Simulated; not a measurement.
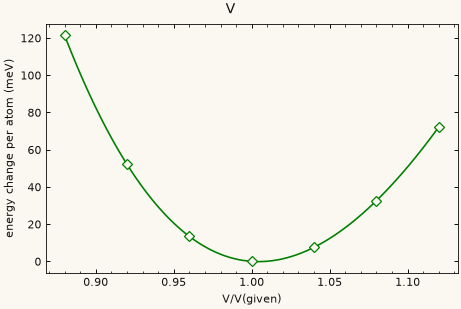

Plotted: energy change per atom against V/V(given) for V, space group Pm-3m (No. 221).

Starting cell:
```yaml
crystal:
  lattice:
    - [2.41072, 0.00000, 0.00000]
    - [0.00000, 2.41072, 0.00000]
    - [0.00000, 0.00000, 2.41072]
  atoms:
    - { symbol: V, position: [0.00000, 0.00000, 0.00000] }
```

Method: plane-wave DFT, scalar-relativistic PAW made under PBE with cores redone for the functional, no dispersion; the given relaxed cell is scaled uniformly, energy at zero smearing counts from the unscaled cell, pressure at the given Fermi-Dirac smearing is positive in compression. Level: PBEsol, no spin polarisation.

```
       setting     value
   wave cutoff    420 eV
smearing width    0.1 eV
        k mesh  15×15×15
```

V(given) is 14.01 Å³/atom.

From this curve and the settings, what does the calculation give for the pressure at the same points?

The pressure falls from 25.23 GPa at V/V(given) 0.88 to −13.04 GPa at 1.12, and changes sign near 1.01.

| V/V(given) | pressure (GPa) |
| --- | --- |
| 0.88 | 25.23 |
| 0.92 | 15.51 |
| 0.96 | 7.49 |
| 1.00 | 0.84 |
| 1.04 | −4.68 |
| 1.08 | −9.25 |
| 1.12 | −13.04 |

Cost: 7 timed runs behind this (PBEsol equation of state) took 0.59 to 1.2 s of wall time each (median 0.72 s), on 2 threads of Arm Neoverse V2. The hosts were shared, and the program was a development build.
